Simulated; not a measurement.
# Geometry relaxation of LiBH$_{4}$

The run: geometry relaxation of LiBH$_{4}$ (12 atoms in the cell). Method and program: DFT PBE, scalar-relativistic, plane waves, PAW, no spin polarisation.

The structure was made by a generator, so it may or may not be a known phase. Figures and captions count atoms from 1; the log counts them from 0 in places.

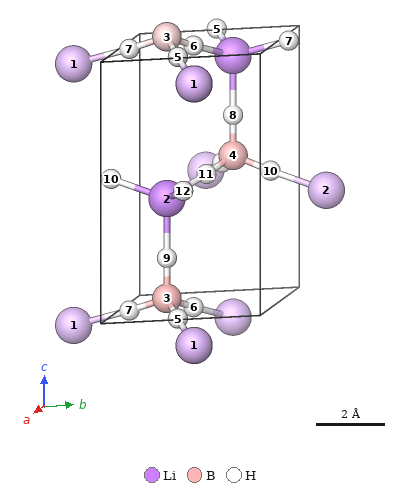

Fig. 1: The structure as given in the input (ball-and-stick view of the cell of the calculation, seen slightly off an axis; neighbours outside the cell are drawn fainter; atoms are numbered from 1 in the order of the input). Near neighbours in the crystal (not all of them lie inside the picture): Li has 4 H at 1.78 to 1.79 Å; B has 4 H at 1.22 Å; H has 1 B at 1.22 Å and 1 Li at 1.78 to 1.79 Å.

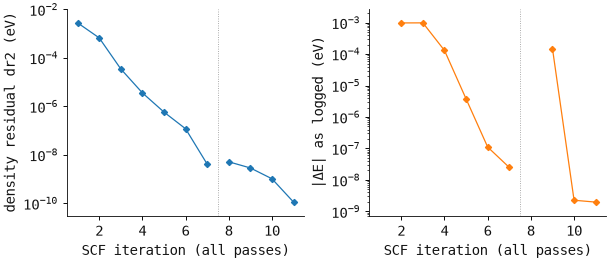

Fig. 2: Convergence of the self-consistent field: density residual dr2 and size of the energy change against the SCF iteration. The dotted lines part the SCF passes of the relaxation: geometry steps, rejected trials and re-solves on a re-selected basis. The passes take 7 and 4 iterations.

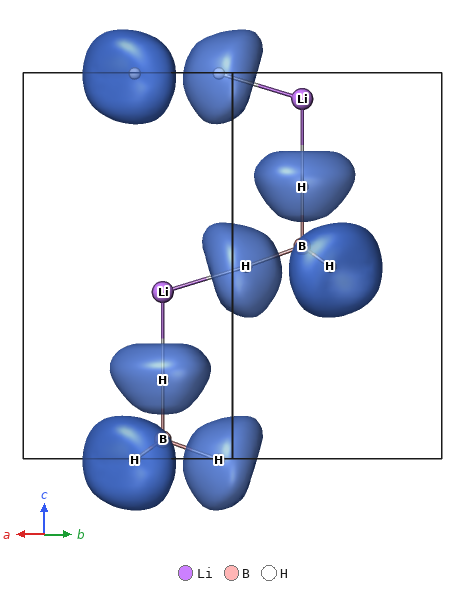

Fig. 3: Isosurface of the electron localisation function at 0.75 (blue), seen along [110]. Core shells and regions of very low density are left out. Sticks mark near contacts. The outline is the cell set on symmetry axes. Li–H (1.78 Å): the ELF climbs to about 1 towards the hydrogen. In a PAW calculation such maps are meaningful between the atoms, not at the nuclei.

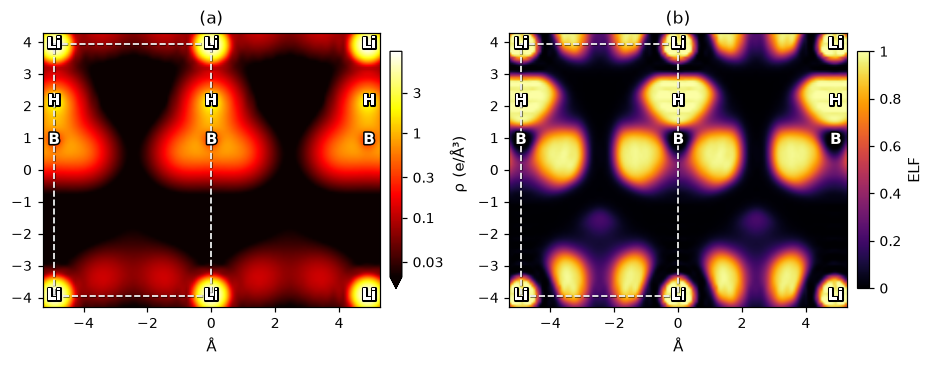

Fig. 4: (a) valence charge density (pseudo); (b) electron localisation function on the (010) plane of the conventional cell. B–H (1.22 Å): ρ is about 1.1 e/Å³ halfway; the ELF climbs to about 1 towards the hydrogen; a covalent bond by its length. Li–H (1.79 Å): ρ is about 0.14 e/Å³ halfway; the ELF climbs to about 1 towards the hydrogen. The density dies away to nearly zero in the voids. The strong features right at Li lie inside the PAW spheres (semicore, d or f shells) and say nothing about bonding.

These pictures come from the run below.

Input
```yaml
crystal:
  lattice:
    - [4.9288661, 0.0, 0.0]
    - [-2.464433, 4.2685232, 0.0]
    - [0.0, 0.0, 7.8786292]
  atoms:
    - { symbol: Li, position: [0.3333333, 0.6666667, 0.931803] }
    - { symbol: Li, position: [0.6666667, 0.3333333, 0.431803] }
    - { symbol: B, position: [0.6666667, 0.3333333, 0.050284] }
    - { symbol: B, position: [0.3333333, 0.6666667, 0.550284] }
    - { symbol: H, position: [0.934929, 0.4674645, 0.997968] }
    - { symbol: H, position: [0.5325355, 0.4674645, 0.997968] }
    - { symbol: H, position: [0.5325355, 0.065071, 0.997968] }
    - { symbol: H, position: [0.3333333, 0.6666667, 0.704708] }
    - { symbol: H, position: [0.6666667, 0.3333333, 0.204708] }
    - { symbol: H, position: [0.4674645, 0.934929, 0.497968] }
    - { symbol: H, position: [0.4674645, 0.5325355, 0.497968] }
    - { symbol: H, position: [0.065071, 0.5325355, 0.497968] }
basis:
  ecutwfc: 420
kpoints:
  mp_grid: { grid: [6, 6, 4] }
hamiltonian:
  xc: pbe
scf:
  occupations: { method: gaussian, width: 0.02 }
output:
  forces: true
  stress: true
  eigenvalues: true
  write_density: true
  write_potential: true
  elf: true
  volumetric_format: npy
relax:
  adjacent_minimum: "off"
  f_tol: 0.01
  max_steps: 80
  cell: { stress_tol: 0.05 }
```

Run as:
```bash
dft run input.yaml --threads 4 --pin off --max-ram 8192MiB --backend cpu --events-out ev --progress --plain --runs-dir out
```

Output
```
Engine: dft, aarch64-unknown-linux-gnu
Pseudopotentials: kind: paw
Pseudopotential: Li, paw, valence charge 3, recommended cutoff 420 eV (normal), Li.paw
Pseudopotential: B, paw, valence charge 3, recommended cutoff 420 eV (normal), B.paw
Pseudopotential: H, paw, valence charge 1, recommended cutoff 420 eV (normal), H.paw
Functional definition: PBE
  parameter kappa = 0.804
  parameter beta = 0.06672455060314922
  exchange = pbe_x(kappa = kappa, mu = beta*pi^2/3)
  correlation = pbe_c(beta = beta)
Crystal: 12 atoms, lattice volume = 165.758 Å³
Basis set: ecut = 420 eV, 3273 PW (Γ), exchange–correlation on 72×72×108 points (8 copies of the dense FFT grid, shifted against one another)
Bands: 22, of which v1, the nominal top of the filled ones, is band 10 counted from 1 (9 counted from 0)
Symmetry: 12 space group operations
Space group: P63mc (ITA 186), of the structure as read, at distance tolerance 5.5e-5 Å
k-points: 21 of 144 (time reversal used)
Non-local potential: Li, projectors of the file, l = 0: 3, l = 1: 2, l = 2: 1
Non-local potential: B, projectors of the file, l = 0: 2, l = 1: 2, l = 2: 1
Non-local potential: H, projectors of the file, l = 0: 2, l = 1: 1
PAW form: soft (Blöchl's): semilocal exchange-correlation on the pseudo side does not see the compensation charge
PAW one-centre angular grid: Li, 110 points (default); XC on 64 Gauss nodes
PAW one-centre angular grid: B, 110 points (default); XC on 64 Gauss nodes
PAW one-centre angular grid: H, 110 points (default); XC on 64 Gauss nodes
Initial density: superposition of atomic densities (neutral atoms: chi_scale 0, normalization atom), corrected by the library's trained network
Initial wavefunctions: pseudopotential atomic-orbital guess
Functional: x = pbe(κ = 0.804, μ = 0.2195149727645171), c = pbe(β = 0.06672455060314922)
SCF iter   1: F=—  HF=-851.129364 eV  |F-HF|=—  |Δ(HF+E_count)|=         —  Δρ=1.59e-3  dr2=2.78e-3  ethr=1.77e-3  ⟨swp⟩=6.2  Hψ=2676  notcnv=0  defer=10
preconditioner: auto → Resta (q_TF=auto, 1.918 Å⁻¹)  ε∞=2.0  [insulator: Δε(μ)=6.572 eV  Ē_g=11.332 eV  σ=0.020 eV  W_gap=1.00  n_scr=22 (ndim 8)  ℏωp=11.5 eV  f_vac=0.243  D(μ)=0.00/eV (n_scr^D=0)  ε∞_Penn≈2.0]
SCF iter   2: F=—  HF=-851.130338 eV  |F-HF|=—  |Δ(HF+E_count)|=   9.74e-4  Δρ=7.58e-4  dr2=6.67e-4  ethr=1.39e-5  ⟨swp⟩=3.0  Hψ=967  notcnv=0  defer=83
SCF iter   3: F=—  HF=-851.131319 eV  |F-HF|=—  |Δ(HF+E_count)|=   9.80e-4  Δρ=1.11e-4  dr2=3.48e-5  ethr=3.34e-6  ⟨swp⟩=2.1  Hψ=722  notcnv=0  defer=83
SCF iter   4: F=—  HF=-851.131188 eV  |F-HF|=—  |Δ(HF+E_count)|=   1.30e-4  Δρ=3.90e-5  dr2=3.58e-6  ethr=1.74e-7  ⟨swp⟩=2.1  Hψ=657  notcnv=0  defer=83
SCF iter   5: F=—  HF=-851.131192 eV  |F-HF|=—  |Δ(HF+E_count)|=   3.76e-6  Δρ=1.48e-5  dr2=5.77e-7  ethr=1.79e-8  ⟨swp⟩=2.0  Hψ=575  notcnv=0  defer=83
SCF iter   6: F=—  HF=-851.131192 eV  |F-HF|=—  |Δ(HF+E_count)|=   1.11e-7  Δρ=5.89e-6  dr2=1.18e-7  ethr=5.00e-10  ⟨swp⟩=13.0  Hψ=3000  notcnv=0
SCF iter   7: F=-851.131192 eV  HF=-851.131192 eV  |F-HF|=2.23e-9  |Δ(HF+E_count)|=   2.50e-8  Δρ=1.05e-6  dr2=4.10e-9  ethr=5.00e-10  ⟨swp⟩=8.0  Hψ=2345  notcnv=0
SCF 1 converged in 7 iterations: F = -851.131192 eV  dr2 = 4.10e-9
  greatest PAW one-centre occupation: 1.000 electrons in one spin orbital (limit 2), on the Li atom at site 1 (counted from 0), in its partial waves of l = 0
relax step   1: F+E_penalty+E_count = -851.13119211 eV  Δ(F+E_penalty+E_count) = +0.000e0 eV  max|allowed force component| = 2.469e-3 eV/Å  Δτ_max = 0.0000 Å  P = +0.006 GPa  Ω = 165.758 Å³  (7 SCF iters, dr2 threshold 1.00e-7 eV, accepted)
Initial density: handed on by an earlier stage of this run
Initial wavefunctions: pseudopotential atomic-orbital guess (no wavefunctions were taken with the density)
iter 1 solved again at ethr=1.30e-7 eV; its pass at ethr=3.10e-3 eV (dr2=2.60e-5 eV) is discarded
SCF iter   1: F=—  HF=-851.131341 eV  |F-HF|=—  |Δ(HF+E_count)|=         —  Δρ=2.74e-6  dr2=5.11e-9  ethr=1.30e-7  ⟨swp⟩=3.1  Hψ=3848  notcnv=0
eigensolver tolerance schedule: the retry pair's looser diagonalisation over-reported the residual by 5087.88 of it (diagonalisation noise at 0.27 of the residual, at the tolerance the schedule requests for it); recorded, not acted on — ethr = c·dr2/N_el stays at c = 1.0e-1
preconditioner: auto → Resta (q_TF=auto, 1.918 Å⁻¹)  ε∞=2.0  [insulator: Δε(μ)=6.587 eV  Ē_g=11.331 eV  σ=0.020 eV  W_gap=1.00  n_scr=22 (ndim 8)  ℏωp=11.5 eV  f_vac=0.241  D(μ)=0.00/eV (n_scr^D=0)  ε∞_Penn≈2.0]
SCF iter   2: F=—  HF=-851.131192 eV  |F-HF|=—  |Δ(HF+E_count)|=   1.49e-4  Δρ=1.42e-6  dr2=2.85e-9  ethr=2.55e-11  ⟨swp⟩=3.7  Hψ=884  notcnv=0
SCF iter   3: F=—  HF=-851.131192 eV  |F-HF|=—  |Δ(HF+E_count)|=   2.27e-9  Δρ=9.32e-7  dr2=1.02e-9  ethr=1.43e-11  ⟨swp⟩=1.0  Hψ=462  notcnv=0
SCF iter   4: F=-851.131192 eV  HF=-851.131192 eV  |F-HF|=2.14e-10  |Δ(HF+E_count)|=   1.98e-9  Δρ=2.95e-7  dr2=1.11e-10  ethr=1.00e-12  ⟨swp⟩=4.2  Hψ=1845  notcnv=0
SCF 2 converged in 4 iterations: F = -851.131192 eV  dr2 = 1.11e-10
relax step   2: F+E_penalty+E_count = -851.13119211 eV  Δ(F+E_penalty+E_count) = -1.479e-9 eV  max|allowed force component| = 2.460e-3 eV/Å  Δτ_max = 0.0000 Å  P = +0.006 GPa  Ω = 165.758 Å³  stress off target by 9.27e-3 GPa  SCF on the basis re-selected at this cell (its energy is not comparable with the rows above)  (4 SCF iters)
basis re-selected at this cell: Δ(F+E_penalty+E_count) = -1.479e-9 eV, ΔP = -0.000 GPa vs the last step (what re-selecting the basis moved, of the pressure what is left beyond the Pulay correction that the steps carried, after the strain that the cell walked since its last selection, with what the two solves' SCF thresholds leave and, on support functions, any second-order correction that the steps lacked; it is no measure of the basis error at this ecutwfc). This SCF's stress stands 9.27e-3 GPa from its target on what of the cell is left free (relax.cell.stress_tol is 5.00e-2 GPa) and its largest allowed force component is 2.46e-3 eV/Å (relax.f_tol is 1.00e-2 eV/Å): within both
WARN: The input density's exchange-correlation potential varies sharply where the density is thin. Do not read a vacuum level from v_tot or v_xc, or from such a field of the output density. On a cell that repeats whose density bears no net charge and no dipole along the vacuum's axis use v_es (v_loc + v_h of the components); under efield.dipole_correction with no amplitude use v_es + v_field, which holds any external_charges[].barrier, or the levels of the report's work_function block, which leave it out; under a non-zero efield.amplitude the vacuum is tilted and has no level; on a cell that repeats and bears such a dipole with no correction it is tilted too, and efield.dipole_correction with no amplitude gives each side of its ramp a level where efield: is served; in a cell that repeats whose density bears a net charge (total_charge, or a fill off its count) it is curved and has none; of a slab under crystal.periodic whose density bears no net charge use v_es, which has a level on each side, short of where the two are joined; of another it falls or rises all the way out and has none; of a slab beside external_charges read slab_vacuum_level instead, which it has where they leave it neutral. The grid or the basis barely resolves most such structure, and the values can differ between equally converged runs; as a rule a tighter scf.convergence.dr2_threshold does not remove it. Where the density itself ripples (under the LDA too) a higher basis.ecutwfc lessens it. The files hold the spikes' plane waves up to the density's cutoff. Files: v_tot and the like, and their columns of v_z.tsv (output.write_potential); v_xc and the like, and their columns of v_comp_z.tsv (output.write_potential_components); where files of the output density stand in their place, no point of their own thin density is over the threshold below, and this is of outcome.potential() and, of a run that writes arrays (npy), the arrays of these names. Measured: with its Gaussian average of σ = 0.25 Å subtracted twice, the exchange-correlation potential is over 0.1 eV at 354 of the grid points where the equally averaged density (valence and model cores) is under 1e-3 e/Å³, and 1.34 eV at the most among them, at an averaged density of 8.2e-4 e/Å³. See output.write_potential in the manual, Limitations
SCF converged after 4 iterations
Free energy (F): -851.131192 eV
Harris-Foulkes:  -851.131192 eV  (|F-HF|=2.14e-10)
Internal energy: -851.131192 eV  (E = F + TS)
E sigma→0 (E₀):  -851.131192 eV
Fermi energy:    -1.483958 eV
--- Per-component energies (eV) ---
  E_band       = -293.078132
  E_kinetic    = 253.237425
  E_local      = -767.949311  (includes V_loc(G=0)·N_el)
  E_nonlocal   = -30.070491
  E_hartree    = 242.676528
  E_xc         = -158.143309
  E_vxc        = -196.830612  (∫ρ·V_xc dr)
  E_paw        = -204.080983  (= ΣΔE_a)
  E_vpaw       = -36.807184  (= ΣTr[D̂ρ^β])
  E_aug_tail   = -0.011029  (compensation charges beyond the density's cutoff)
  E_ewald      = -186.790021
  E_smearing   = -0.000000  (= −TS)
  E_closure    = 0.000000  (closes the sum)
  Σ components = -851.131192   (vs F -851.131192, Δ=0.00e0)
--- Forces (eV/Å), atoms counted from 1 ---
  atom   1  Li     0.00000000     0.00000000     0.00181744
  atom   2  Li     0.00000000    -0.00000000     0.00181744
  atom   3  B     -0.00000000    -0.00000000     0.00245685
  atom   4  B      0.00000000     0.00000000     0.00245685
  atom   5  H     -0.00000755    -0.00000436    -0.00124750
  atom   6  H      0.00000755    -0.00000436    -0.00124750
  atom   7  H      0.00000000     0.00000872    -0.00124750
  atom   8  H     -0.00000000    -0.00000000    -0.00054916
  atom   9  H     -0.00000000     0.00000000    -0.00054916
  atom  10  H     -0.00000000    -0.00000872    -0.00124750
  atom  11  H     -0.00000755     0.00000436    -0.00124750
  atom  12  H      0.00000755     0.00000436    -0.00124750
  max |Σ_I F_I| component: 3.47e-5 eV/Å
--- Stress (GPa, compression-positive) ---
        0.009271       0.000000      -0.000000
        0.000000       0.009271      -0.000000
       -0.000000      -0.000000      -0.001306
  P = ⅓ Tr σ = 0.0057 GPa (0.057 kbar)
--- Band table (eV; the first three rows and the last of 21) ---
  k-point 0: bands = ["-47.8449", "-47.8448", "-10.2177", "-9.9193", "-5.6594", "-4.9572", "-4.9572", "-4.7964", "-4.7964", "-4.7773", "1.8094", "2.5129", "3.6628", "3.6628", "4.0407", "4.3788", "4.7163", "4.7163", "7.2089", "7.2089", "7.4284", "7.5895"]
  k-point 1: bands = ["-47.8449", "-47.8448", "-10.1783", "-9.9679", "-5.5331", "-4.9343", "-4.9343", "-4.9114", "-4.8207", "-4.8207", "1.9671", "2.4845", "3.7807", "3.7807", "3.9373", "4.1257", "4.5058", "4.5058", "7.4541", "7.4541", "7.5089", "7.8452"]
  k-point 2: bands = ["-47.8448", "-47.8448", "-10.0777", "-10.0777", "-5.2262", "-5.2262", "-4.8783", "-4.8783", "-4.8783", "-4.8783", "2.2959", "2.2959", "3.8634", "3.8634", "4.1019", "4.1019", "4.1019", "4.1019", "7.7445", "7.7445", "8.1569", "8.1569"]
  k-point 20: bands = ["-47.8448", "-47.8448", "-9.8854", "-9.8854", "-5.6164", "-5.6164", "-5.1595", "-5.1595", "-4.9404", "-4.9404", "3.3510", "3.3510", "3.4171", "3.4171", "4.6595", "4.6595", "5.5138", "5.5138", "5.8229", "5.8229", "7.1723", "7.1723"]
--- Relaxed structure (1 steps of the walk, 1 accepted, 1 SCFs on fresh bases) ---
  F+E_penalty+E_count = -851.13119211 eV   max|allowed force component| = 2.460e-3 eV/Å   (the final SCF, on the basis selected at the relaxed cell)
  cell:  # Å, volume = 165.7583 Å³
    - [4.928866068562162, -2.886751323668483e-8, 0.0]
    - [-2.4644330092810813, 4.268523241659722, 0.0]
    - [0.0, 0.0, 7.8786292]
  atoms:
    - { symbol: Li, position: [0.3333333333333333, 0.6666666666666665, 0.931803] }
    - { symbol: Li, position: [0.6666666666666666, 0.3333333333333333, 0.431803] }
    - { symbol: B, position: [0.6666666666666666, 0.3333333333333333, 0.050283999999999995] }
    - { symbol: B, position: [0.3333333333333333, 0.6666666666666665, 0.550284] }
    - { symbol: H, position: [0.934929, 0.4674645, 0.997968] }
    - { symbol: H, position: [0.5325355, 0.46746449999999995, 0.997968] }
    - { symbol: H, position: [0.5325355, 0.06507099999999999, 0.997968] }
    - { symbol: H, position: [0.3333333333333333, 0.6666666666666665, 0.704708] }
    - { symbol: H, position: [0.6666666666666666, 0.3333333333333333, 0.204708] }
    - { symbol: H, position: [0.46746449999999995, 0.934929, 0.497968] }
    - { symbol: H, position: [0.4674645, 0.5325354999999999, 0.497968] }
    - { symbol: H, position: [0.06507099999999996, 0.5325355, 0.497968] }
```

Trajectory as extended XYZ (Å, eV, eV/Å), 2 frames, from step=1 to step=2
```
12
Lattice="4.9289 0.0000 0.0000 -2.4644 4.2685 0.0000 0.0000 0.0000 7.8786" Properties=species:S:1:pos:R:3:forces:R:3 step=1 energy=-851.13119 pressure_GPa=0.01
Li    0.0000    2.8457    7.3413    0.0000   0.0000   0.0018
Li    2.4644    1.4228    3.4020    0.0000   0.0000   0.0018
B     2.4644    1.4228    0.3962    0.0000   0.0000   0.0025
B     0.0000    2.8457    4.3355    0.0000   0.0000   0.0025
H     3.4561    1.9954    7.8626    0.0000   0.0000  -0.0013
H     1.4728    1.9954    7.8626    0.0000   0.0000  -0.0013
H     2.4644    0.2778    7.8626    0.0000   0.0000  -0.0013
H     0.0000    2.8457    5.5521    0.0000   0.0000  -0.0005
H     2.4644    1.4228    1.6128    0.0000   0.0000  -0.0005
H     0.0000    3.9908    3.9233    0.0000   0.0000  -0.0013
H     0.9917    2.2731    3.9233    0.0000   0.0000  -0.0013
H    -0.9917    2.2731    3.9233    0.0000   0.0000  -0.0013
12
Lattice="4.9289 0.0000 0.0000 -2.4644 4.2685 0.0000 0.0000 0.0000 7.8786" Properties=species:S:1:pos:R:3:forces:R:3 step=2 energy=-851.13119 pressure_GPa=0.01
Li    0.0000    2.8457    7.3413    0.0000   0.0000   0.0018
Li    2.4644    1.4228    3.4020    0.0000   0.0000   0.0018
B     2.4644    1.4228    0.3962    0.0000   0.0000   0.0025
B     0.0000    2.8457    4.3355    0.0000   0.0000   0.0025
H     3.4561    1.9954    7.8626    0.0000   0.0000  -0.0012
H     1.4728    1.9954    7.8626    0.0000   0.0000  -0.0012
H     2.4644    0.2778    7.8626    0.0000   0.0000  -0.0012
H     0.0000    2.8457    5.5521    0.0000   0.0000  -0.0005
H     2.4644    1.4228    1.6128    0.0000   0.0000  -0.0005
H     0.0000    3.9908    3.9233    0.0000   0.0000  -0.0012
H     0.9917    2.2731    3.9233    0.0000   0.0000  -0.0012
H    -0.9917    2.2731    3.9233    0.0000   0.0000  -0.0012
```

Summary

| quantity | value |
| --- | --- |
| outcome | converged |
| space group (tolerance 0.01 Å) | P6₃mc (186) |
| electrons treated | 20 |
| free energy | −851.1312 eV |
| Fermi energy | −1.484 eV |
| gap on the k-point mesh | 6.59 eV |
| pressure | 0.01 GPa |
| final volume | 165.76 Å³ |
| largest force (length of the vector) at the end | 0.002 eV/Å |
| final cell | a = 4.929 Å, b = 4.929 Å, c = 7.879 Å, α = 90.00°, β = 90.00°, γ = 120.00° |
| hardware | 4 threads of Arm Neoverse V1, 24 GiB of memory available, shared host |
| wall time | 4.4 s (CPU time 17 s) |
| peak memory | 0.44 GiB |

Notes

The program warns: the exchange-correlation potential is rough where the density is thin.
